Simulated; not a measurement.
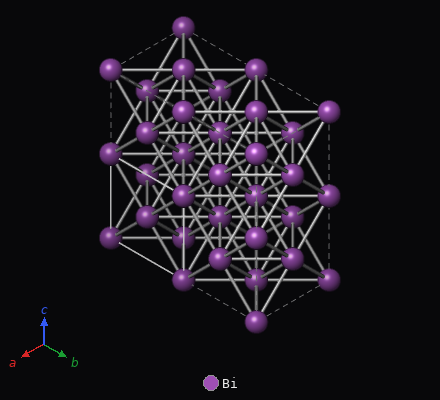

The structure, seen along [111]; the drawing may span several cells.

Structure (in its standard cell), the input geometry of an electronic-structure calculation (not necessarily at equilibrium); the starting structure was generated, so it need not be a known form of this composition:

```cif
data_structure
_symmetry_space_group_name_H-M 'P 1'
_symmetry_Int_Tables_number 1
_cell_length_a 5.2115
_cell_length_b 5.2115
_cell_length_c 5.2115
_cell_angle_alpha 90.000
_cell_angle_beta 90.000
_cell_angle_gamma 90.000
_cell_volume 141.54
loop_
_atom_site_label
_atom_site_type_symbol
_atom_site_fract_x
_atom_site_fract_y
_atom_site_fract_z
_atom_site_occupancy
Bi1 Bi 0.00000 0.00000 0.00000 1
Bi2 Bi 0.00000 0.50000 0.50000 1
Bi3 Bi 0.50000 0.00000 0.50000 1
Bi4 Bi 0.50000 0.50000 0.00000 1
```

What does the kinematic electron diffraction pattern along [111] look like at 80 kV (B = 0.8 Å²)?

Answer. The spots form a hexagonal net with both shortest vectors at d = 1.84 Å, 60.0° apart. They are -2 2 0 and -2 0 2. The pattern has symmetry 6mm. The lattice centring (F) removes all reflections that break h + k = 2n, h + l = 2n.

Strongest reflections with d > 0.80 Å, one of each family (|F|² from tabulated Gaussian fits of the electron scattering factors, times a small damping for the curvature of the Ewald sphere):

```tsv
hkl	d (Å)	I (strongest = 100)
2 0 -2	1.843	100
4 -2 -2	1.064	25
4 0 -4	0.921	16
```

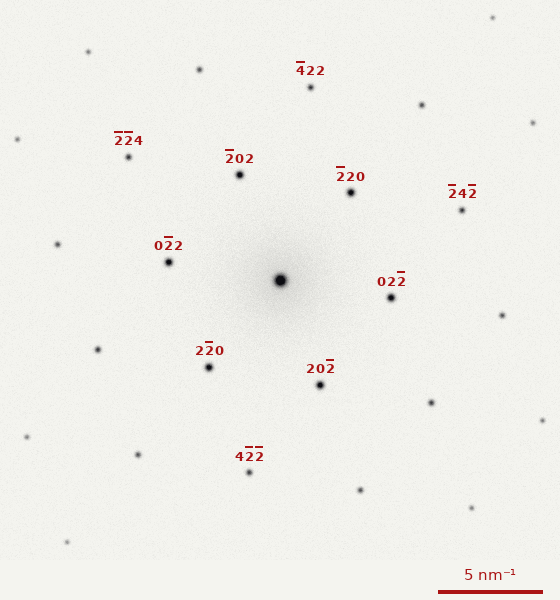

Calculated pattern, seen from the source side with [111] pointing towards the source.

Cost: the PBE single point behind this took 0.32 s (wall time) on 4 threads (processor not recorded). The program was a development build.
